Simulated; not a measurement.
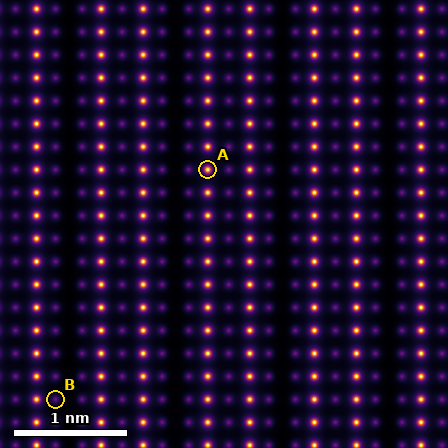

Projected-potential map of Th₂S₃ (R-3m, No. 166) along [210]. Computed as the sum of neutral-atom potentials (tabulated electron scattering factors, B = 0.5 Å²) projected along the beam and smoothed by 0.25 Å; brighter is more positive. Model: the input geometry of an electronic-structure calculation (not necessarily at equilibrium); the starting structure was generated, so it need not be a known form of this composition.

```yaml
crystal:
  lattice:
    - [4.06692, 0.00000, 0.00000]
    - [-2.03346, 3.52206, 0.00000]
    - [0.00000, 0.00000, 28.31853]
  atoms:
    - { symbol: Th, position: [0.33333, 0.66667, 0.06567] }
    - { symbol: Th, position: [0.33333, 0.66667, 0.26767] }
    - { symbol: S, position: [0.00000, 0.00000, 0.00000] }
    - { symbol: S, position: [0.00000, 0.00000, 0.20800] }
    - { symbol: S, position: [0.66667, 0.33333, 0.12533] }
    - { symbol: Th, position: [0.00000, 0.00000, 0.39900] }
    - { symbol: Th, position: [0.00000, 0.00000, 0.60100] }
    - { symbol: S, position: [0.66667, 0.33333, 0.33333] }
    - { symbol: S, position: [0.66667, 0.33333, 0.54133] }
    - { symbol: S, position: [0.33333, 0.66667, 0.45867] }
    - { symbol: Th, position: [0.66667, 0.33333, 0.73233] }
    - { symbol: Th, position: [0.66667, 0.33333, 0.93433] }
    - { symbol: S, position: [0.33333, 0.66667, 0.66667] }
    - { symbol: S, position: [0.33333, 0.66667, 0.87467] }
    - { symbol: S, position: [0.00000, 0.00000, 0.79200] }
```

What lies under each ring?

A: Th (1 Th per 7.04 Å along the beam; the brightest kind). B: S (1 S per 7.04 Å along the beam; about 30 % of the brightest peak). Brightness is counted from the darkest point of the image.

The PBE single point behind this (5 atoms in its input) took 2.4 s of wall time on 8 threads (processor not recorded). The program was a development build.
